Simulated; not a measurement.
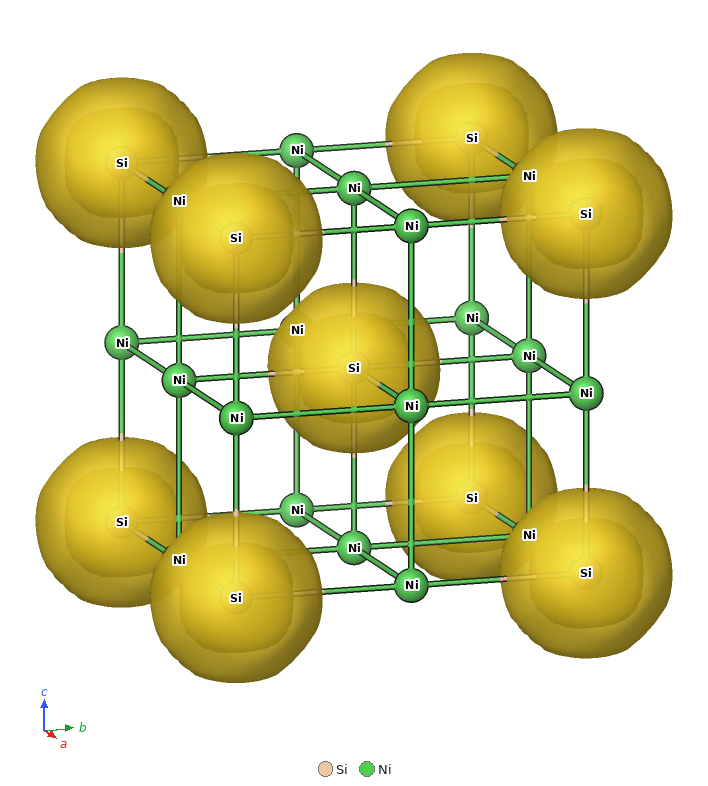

*SiNi₃. Isosurface of the ELF at 0.6 (yellow), seen slightly off an axis. Core shells and regions of very low density are left out. Sticks mark near contacts.*

Space group Im-3m; a structure generated by program, which may or may not match a known phase; computed without spin polarisation.

Theory: DFT PBE, scalar-relativistic, plane waves, PAW.

Core electrons are frozen (PAW), and the valence fields are smoothed inside the atomic spheres.

```
Si Ni
1.0
     4.66988    0.00000    0.00000
     0.00000    4.66988    0.00000
     0.00000    0.00000    4.66988
Si Ni
2 6
Direct
  0.00000 0.00000 0.00000
  0.50000 0.50000 0.50000
  0.50000 0.00000 0.00000
  0.00000 0.50000 0.50000
  0.00000 0.50000 0.00000
  0.50000 0.00000 0.50000
  0.00000 0.00000 0.50000
  0.50000 0.50000 0.00000
```

**What do the ELF domains correspond to?**

At this value the surface marks out two regions wrapped around Si (the valence shell of each), counted in one cell of 8 atoms. Any copies at cell faces, edges or corners count once.

Values along the shortest contacts:
Si–Ni (2.33 Å): the ELF peaks at about 0.70 in the valence shell of Si, 0.9 Å from its nucleus, and is about 0.45 at the midpoint. Ni–Ni (2.33 Å): the ELF is about 0.25 at the midpoint; no localised pair shows between them.

A run of the PBE cell relaxation behind this (4 atoms in its input) took 24 s on one thread of Arm Neoverse V1, with a peak memory of 0.43 GiB. The command was `dft run input.yaml --threads 1 --pin off --max-ram 2560MiB --backend cpu --events-out ev --progress --plain --runs-dir out`. The host was shared, and the program was a development build.
